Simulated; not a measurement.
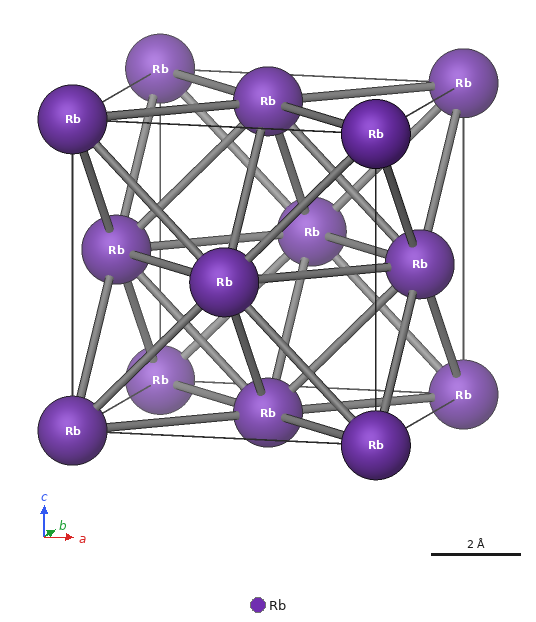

The input geometry (ball-and-stick view of the cell 4 times as large as that of the calculation, set on its symmetry axes, seen slightly off an axis).

# Geometry relaxation, with input and output: Rb

System: Rb (1 atom in the cell).
Method: DFT, PBE, PAW with the program's default frozen-core files, scalar-relativistic, no spin polarisation.

The structure was built on a prototype by a generator; it need not be a known phase. It belongs to a series of runs on one base structure; here: fcc relaxed, PAW files.

## Input file
```yaml
crystal:
  lattice:
    - [0.0, 3.5730106134, 3.5730106134]
    - [3.5730106134, 0.0, 3.5730106134]
    - [3.5730106134, 3.5730106134, 0.0]
  atoms:
    - { symbol: Rb, position: [0.0, 0.0, 0.0] }
kpoints:
  mp_grid: { grid: [10, 10, 10] }
scf:
  occupations: { method: fermi_dirac, width: 0.05 }
hamiltonian:
  xc: pbe
  pseudopotentials: { kind: paw }
output:
  forces: true
  stress: true
  write_density: true
  write_potential: true
  elf: true
  volumetric_format: npy
relax:
  f_tol: 0.005
  max_steps: 40
  cell: {}
```

Command:
```bash
dft run input.yaml --threads 1 --pin off --max-ram 3072MiB --backend cpu --events-out ev --progress --plain --runs-dir out
```

## What the program printed
```
Engine: dft, aarch64-unknown-linux-gnu
Pseudopotentials: kind: paw
Pseudopotential: Rb, paw, valence charge 9, recommended cutoff 420 eV (normal), Rb.paw
Functional definition: PBE
  parameter kappa = 0.804
  parameter beta = 0.06672455060314922
  exchange = pbe_x(kappa = kappa, mu = beta*pi^2/3)
  correlation = pbe_c(beta = beta)
Crystal: 1 atoms, lattice volume = 91.229 Å³
Basis set: ecut = 420 eV, 1807 PW (Γ), exchange–correlation on 72×72×72 points (8 copies of the dense FFT grid, shifted against one another)
Bands: 9, of which v1, the nominal top of the filled ones, is band 5 counted from 1 (4 counted from 0)
Symmetry: 48 space group operations
Space group: Fm-3m (ITA 225), of the structure as read, at distance tolerance 4.5e-5 Å
k-points: 47 of 1000
Non-local potential: Rb, projectors of the file, l = 0: 3, l = 1: 2, l = 2: 2
PAW form: soft (Blöchl's): semilocal exchange-correlation on the pseudo side does not see the compensation charge
PAW one-centre angular grid: Rb, 110 points (default); XC on 64 Gauss nodes
Initial density: superposition of atomic densities (neutral atoms: chi_scale 0, normalization atom), corrected by the library's trained network
Initial wavefunctions: pseudopotential atomic-orbital guess
Functional: x = pbe(κ = 0.804, μ = 0.2195149727645171), c = pbe(β = 0.06672455060314922)
SCF iter   1: F=—  HF=-3267.353118 eV  |F-HF|=—  |Δ(HF+E_count)|=         —  Δρ=1.71e-4  dr2=2.89e-5  ethr=1.77e-3  ⟨swp⟩=7.2  Hψ=3573  notcnv=0
preconditioner: auto → Kerker (q_TF=auto, 1.855 Å⁻¹)  [metal: Δε(μ)=0.100 eV  Ē_g=3.491 eV  σ=0.050 eV  W_gap=0.41  n_scr=14 (ndim 8)  ℏωp=3.9 eV  f_vac=0.000  D(μ)=0.98/eV (n_scr^D=0)]
SCF iter   2: F=—  HF=-3267.353810 eV  |F-HF|=—  |Δ(HF+E_count)|=   6.91e-4  Δρ=1.40e-4  dr2=3.44e-5  ethr=3.21e-7  ⟨swp⟩=3.1  Hψ=1198  notcnv=0
SCF iter   3: F=—  HF=-3267.353816 eV  |F-HF|=—  |Δ(HF+E_count)|=   6.41e-6  Δρ=1.01e-4  dr2=2.11e-5  ethr=3.21e-7  ⟨swp⟩=1.0  Hψ=428  notcnv=0
SCF iter   4: F=—  HF=-3267.353825 eV  |F-HF|=—  |Δ(HF+E_count)|=   8.79e-6  Δρ=4.08e-5  dr2=4.48e-6  ethr=2.35e-7  ⟨swp⟩=1.6  Hψ=449  notcnv=0
SCF iter   5: F=—  HF=-3267.353826 eV  |F-HF|=—  |Δ(HF+E_count)|=   1.29e-6  Δρ=7.23e-6  dr2=1.04e-7  ethr=4.98e-8  ⟨swp⟩=1.6  Hψ=459  notcnv=0
SCF iter   6: F=-3267.353826 eV  HF=-3267.353826 eV  |F-HF|=8.11e-9  |Δ(HF+E_count)|=   1.02e-7  Δρ=1.96e-6  dr2=4.21e-9  ethr=1.11e-9  ⟨swp⟩=8.4  Hψ=2067  notcnv=0
SCF 1 converged in 6 iterations: F = -3267.353826 eV  dr2 = 4.21e-9
  greatest PAW one-centre occupation: 0.975 electrons in one spin orbital (limit 2), on the Rb atom at site 0 (counted from 0), in its partial waves of l = 0
relax step   1: F+E_penalty+E_count = -3267.35382626 eV  Δ(F+E_penalty+E_count) = +0.000e0 eV  max|allowed force component| = 0.000e0 eV/Å  Δτ_max = 0.0000 Å  P = +0.008 GPa  Ω = 91.229 Å³  (6 SCF iters, dr2 threshold 1.00e-7 eV, accepted)
Initial density: handed on by an earlier stage of this run
Initial wavefunctions: pseudopotential atomic-orbital guess (no wavefunctions were taken with the density)
iter 1 solved again at ethr=1.22e-7 eV; its pass at ethr=3.10e-3 eV (dr2=1.10e-5 eV) is discarded
SCF iter   1: F=—  HF=-3267.353826 eV  |F-HF|=—  |Δ(HF+E_count)|=         —  Δρ=1.94e-6  dr2=4.19e-9  ethr=1.22e-7  ⟨swp⟩=3.8  Hψ=5044  notcnv=0
eigensolver tolerance schedule: the retry pair's looser diagonalisation over-reported the residual by 2628.87 of it (diagonalisation noise at 0.12 of the residual, at the tolerance the schedule requests for it); recorded, not acted on — ethr = c·dr2/N_el stays at c = 1.0e-1
preconditioner: auto → Kerker (q_TF=auto, 1.855 Å⁻¹)  [metal: Δε(μ)=0.101 eV  Ē_g=3.493 eV  σ=0.050 eV  W_gap=0.41  n_scr=14 (ndim 8)  ℏωp=3.9 eV  f_vac=0.000  D(μ)=0.98/eV (n_scr^D=0)]
SCF iter   2: F=—  HF=-3267.353826 eV  |F-HF|=—  |Δ(HF+E_count)|=   1.86e-7  Δρ=1.33e-6  dr2=2.15e-9  ethr=4.65e-11  ⟨swp⟩=2.5  Hψ=697  notcnv=0
SCF iter   3: F=—  HF=-3267.353826 eV  |F-HF|=—  |Δ(HF+E_count)|=   4.17e-9  Δρ=2.66e-7  dr2=8.69e-11  ethr=2.39e-11  ⟨swp⟩=2.7  Hψ=601  notcnv=0
SCF iter   4: F=—  HF=-3267.353826 eV  |F-HF|=—  |Δ(HF+E_count)|=  6.28e-11  Δρ=1.27e-7  dr2=2.53e-11  ethr=1.00e-12  ⟨swp⟩=1.6  Hψ=450  notcnv=0
SCF iter   5: F=-3267.353826 eV  HF=-3267.353826 eV  |F-HF|=1.36e-12  |Δ(HF+E_count)|=  2.23e-11  Δρ=5.34e-8  dr2=1.78e-12  ethr=1.00e-12  ⟨swp⟩=6.3  Hψ=1806  notcnv=0
SCF 2 converged in 5 iterations: F = -3267.353826 eV  dr2 = 1.78e-12
relax step   2: F+E_penalty+E_count = -3267.35382626 eV  Δ(F+E_penalty+E_count) = -9.104e-10 eV  max|allowed force component| = 0.000e0 eV/Å  Δτ_max = 0.0000 Å  P = +0.008 GPa  Ω = 91.229 Å³  stress off target by 7.78e-3 GPa  SCF on the basis re-selected at this cell (its energy is not comparable with the rows above)  (5 SCF iters)
```

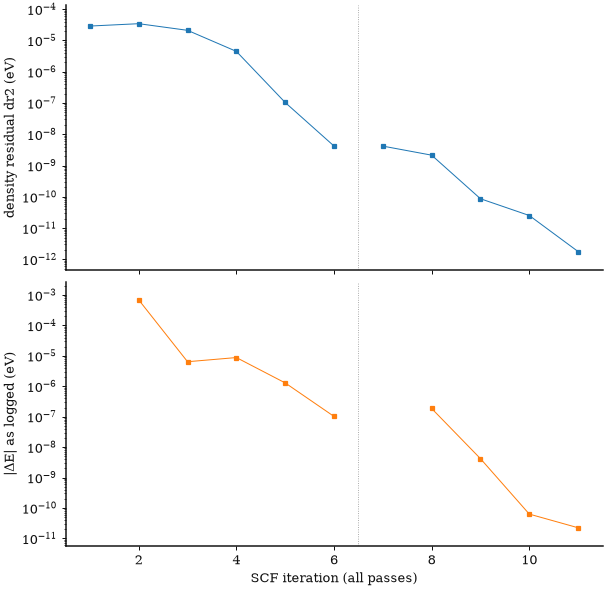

Convergence of the self-consistent field: density residual dr2 and size of the energy change against the SCF iteration. The dotted lines part the SCF passes of the relaxation: geometry steps, rejected trials and re-solves on a re-selected basis. The passes take 6 and 5 iterations.

```
basis re-selected at this cell: Δ(F+E_penalty+E_count) = -9.104e-10 eV, ΔP = +0.000 GPa vs the last step (what re-selecting the basis moved, of the pressure what is left beyond the Pulay correction that the steps carried, after the strain that the cell walked since its last selection, with what the two solves' SCF thresholds leave and, on support functions, any second-order correction that the steps lacked; it is no measure of the basis error at this ecutwfc). This SCF's stress stands 7.78e-3 GPa from its target on what of the cell is left free (relax.cell.stress_tol is 5.00e-2 GPa) and its largest allowed force component is 0.00e0 eV/Å (relax.f_tol is 5.00e-3 eV/Å): within both
SCF converged after 5 iterations
Free energy (F): -3267.353826 eV
Harris-Foulkes:  -3267.353826 eV  (|F-HF|=1.36e-12)
Internal energy: -3267.345919 eV  (E = F + TS)
E sigma→0 (E₀):  -3267.349873 eV
Entropy (-TS):   -0.007907 eV (-7.907 meV/atom)
Fermi energy:    1.906233 eV
--- Per-component energies (eV) ---
  E_band       = -119.009847
  E_kinetic    = 190.743231
  E_local      = -709.257585  (includes V_loc(G=0)·N_el)
  E_nonlocal   = 173.586485
  E_hartree    = 199.020640
  E_xc         = -129.248484
  E_vxc        = -135.149047  (∫ρ·V_xc dr)
  E_paw        = -2618.020348  (= ΣΔE_a)
  E_vpaw       = -36.974200  (= ΣTr[D̂ρ^β])
  E_aug_tail   = -0.000001  (compensation charges beyond the density's cutoff)
  E_ewald      = -374.169856
  E_smearing   = -0.007907  (= −TS)
  E_closure    = -0.000000  (closes the sum)
  Σ components = -3267.353826   (vs F -3267.353826, Δ=0.00e0)
--- Forces (eV/Å), atoms counted from 1 ---
  atom   1  Rb     0.00000000    -0.00000000     0.00000000
  max |Σ_I F_I| component: 1.03e-32 eV/Å
--- Stress (GPa, compression-positive) ---
        0.007777      -0.000000      -0.000000
        0.000000       0.007777      -0.000000
       -0.000000      -0.000000       0.007777
  P = ⅓ Tr σ = 0.0078 GPa (0.078 kbar)
--- Band table (eV; the first three rows and the last of 47) ---
  k-point 0: bands = ["-26.9653", "-11.0092", "-11.0092", "-11.0092", "-0.0370", "5.5224", "5.5224", "5.5224", "6.8532"]
  k-point 1: bands = ["-26.9650", "-11.0183", "-11.0104", "-11.0104", "0.0743", "5.2143", "5.5692", "5.5692", "6.7252"]
  k-point 2: bands = ["-26.9640", "-11.0420", "-11.0137", "-11.0137", "0.3983", "4.5832", "5.6189", "5.6189", "6.6094"]
  k-point 46: bands = ["-26.9604", "-11.0786", "-11.0620", "-11.0441", "3.0188", "3.4235", "3.5435", "4.5691", "7.1240"]
--- Relaxed structure (1 steps of the walk, 1 accepted, 1 SCFs on fresh bases) ---
  F+E_penalty+E_count = -3267.35382626 eV   max|allowed force component| = 0.000e0 eV/Å   (the final SCF, on the basis selected at the relaxed cell)
  cell:  # Å, volume = 91.2290 Å³
    - [0.0, 3.5730106134, 3.5730106134]
    - [3.5730106134, 0.0, 3.5730106134]
    - [3.5730106134, 3.5730106134, 0.0]
  atoms:
    - { symbol: Rb, position: [0.0, 0.0, 0.0] }
```

## File rho_z.tsv
```
# z_ang	rho[e/angstrom^3]
# format = dft-planar-average/11
# lattice	0.000000000	3.573010613	3.573010613
# lattice	3.573010613	0.000000000	3.573010613
# lattice	3.573010613	3.573010613	0.000000000
# sites	1
# site	37	0.000000000	0.000000000	0.000000000
0.000000	2.598983e-1
0.140361	2.581094e-1
0.280722	2.509734e-1
0.421083	2.349157e-1
0.561444	2.081501e-1
0.701806	1.729267e-1
0.842167	1.347165e-1
0.982528	9.939658e-2
1.122889	7.078020e-2
1.263250	4.990747e-2
1.403611	3.583415e-2
1.543972	2.683102e-2
1.684333	2.123509e-2
1.824694	1.780657e-2
1.965056	1.573537e-2
2.105417	1.451201e-2
2.245778	1.381953e-2
2.386139	1.347010e-2
2.526500	1.336416e-2
2.666861	1.347010e-2
2.807222	1.381953e-2
2.947583	1.451201e-2
3.087944	1.573537e-2
3.228306	1.780657e-2
3.368667	2.123509e-2
3.509028	2.683102e-2
3.649389	3.583415e-2
3.789750	4.990747e-2
3.930111	7.078020e-2
4.070472	9.939658e-2
4.210833	1.347165e-1
4.351195	1.729267e-1
4.491556	2.081501e-1
4.631917	2.349157e-1
4.772278	2.509734e-1
4.912639	2.581094e-1
```

## Trajectory as extended XYZ (Å, eV, eV/Å), 2 frames, from step=1 to step=2
```
1
Lattice="0.0000 3.5730 3.5730 3.5730 0.0000 3.5730 3.5730 3.5730 0.0000" Properties=species:S:1:pos:R:3:forces:R:3 step=1 energy=-3267.35383 pressure_GPa=0.01
Rb    0.0000    0.0000    0.0000    0.0000   0.0000   0.0000
1
Lattice="0.0000 3.5730 3.5730 3.5730 0.0000 3.5730 3.5730 3.5730 0.0000" Properties=species:S:1:pos:R:3:forces:R:3 step=2 energy=-3267.35383 pressure_GPa=0.01
Rb    0.0000    0.0000    0.0000    0.0000   0.0000   0.0000
```

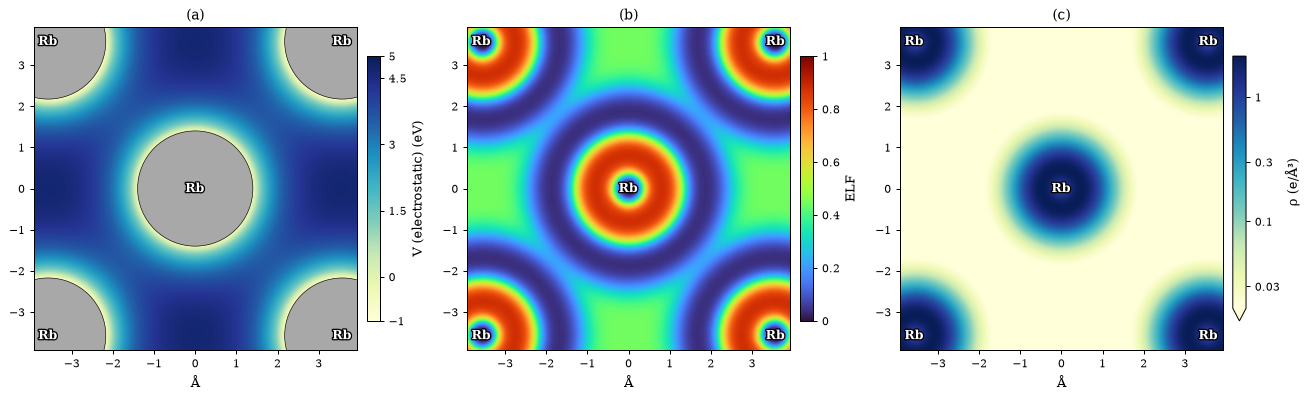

(a) electrostatic potential (local pseudopotential plus Hartree) felt by an electron; (b) ELF; (c) valence pseudo-density on the (100) plane of the conventional cell. Grey discs, where drawn, cover atomic cores. The plane passes through Rb nuclei. Rb–Rb (5.05 Å): ρ at the midpoint is about 0.01 e/Å³; the ELF is about 0.20 at the midpoint; no localised pair between them. Away from the nuclei the density in this plane falls to 0.01 e/Å³ at its lowest. The strong features right at Rb lie inside the PAW spheres (semicore, d or f shells) and say nothing about bonding. Outside the cores the potential energy rises away from the atoms and is highest about 3.5 Å from the nearest atoms; outside the discs it spans about 5 eV, and its zero is arbitrary. The plotted fields are those of the smooth pseudo-waves, so they aren't physical inside the PAW spheres.

## Summary

| quantity | value |
| --- | --- |
| outcome | converged |
| space group (tolerance 0.01 Å) | Fm-3m (225) |
| electrons treated | 9 |
| free energy | −3267.3538 eV |
| Fermi energy | 1.906 eV |
| pressure | 0.01 GPa |
| final volume | 91.23 Å³ |
| largest force (length of the vector) at the end | under 0.001 eV/Å |
| final cell | a = 5.053 Å, b = 5.053 Å, c = 5.053 Å, α = 60.00°, β = 60.00°, γ = 60.00° |
| hardware | 1 thread of Arm Neoverse V2, 24 GiB of memory available, shared host |
| wall time | 4.2 s |
| peak memory | 0.34 GiB |
